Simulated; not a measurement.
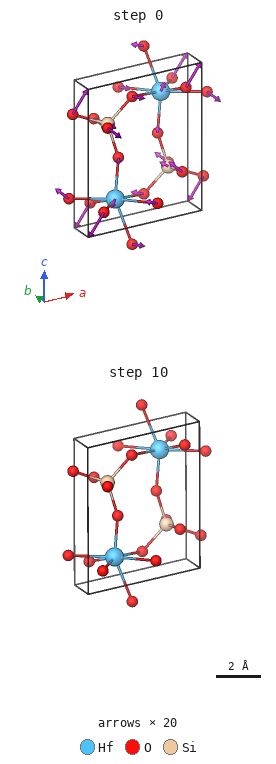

The structure of crystalline HfSiO₄ (built on the tetragonal host type) before (top) and after (bottom) a relaxation, at one scale. The purple arrows give the displacements (the part carried along by the change of the cell is left out), 20 times their true length.

The picture is a ball-and-stick view of the cell of the calculation, seen slightly off an axis.

Theory: DFT, r2SCAN, plane waves, PAW. Settings: plane-wave cutoff 500 eV; k-point mesh 4 × 6 × 4; occupations fermi dirac; smearing width 0.02 eV; no spin polarisation; cell and atoms relaxed; force threshold 0.005 eV/Å.

> Describe what moved and what it gained.

The largest moves relative to the cell, 0.069 Å, are those of O atoms. Largest moves by element: O 0.069 Å, Hf 0.025 Å, Si 0.024 Å. The drawn cell changes as follows: a 5.431 → 5.351 Å (−1.5 %), b 3.632 → 3.580 Å (−1.4 %), c 6.871 → 6.809 Å (−0.9 %), β 77.9° → 78.3°; the volume changes by −3.6 %. Some distances before and after: Hf–O 2.463 → 2.415 Å, O–Si 1.846 → 1.818 Å, Hf–O 2.267 → 2.250 Å, O–Si 1.701 → 1.687 Å. Among the angles between lasting bonds that change: O–Si–O 115.9° → 113.2°. The space group stays P2_1/m (No. 11). The energy falls by 84.6 meV per cell of the calculation in 8 accepted moves (10 points after the start). Largest force component: 0.21 eV/Å at the start, 0.0024 eV/Å at the end. Pressure: −6.37 GPa at the start and 0.03 GPa at the end. The line search rejected the trial step at point 6 of the run, counted from 0. At 1 point the geometry stayed and the basis and grid were re-selected for the new cell (energy shift of 2.8 meV per cell of the calculation at most each time).

The r2SCAN relaxation behind this (12 atoms in its input) took 52 s of wall time on one NVIDIA H100 GPU, with 2 threads of AMD EPYC 7R13 (Zen 3). The machine was shared with other jobs. The program was a development build.
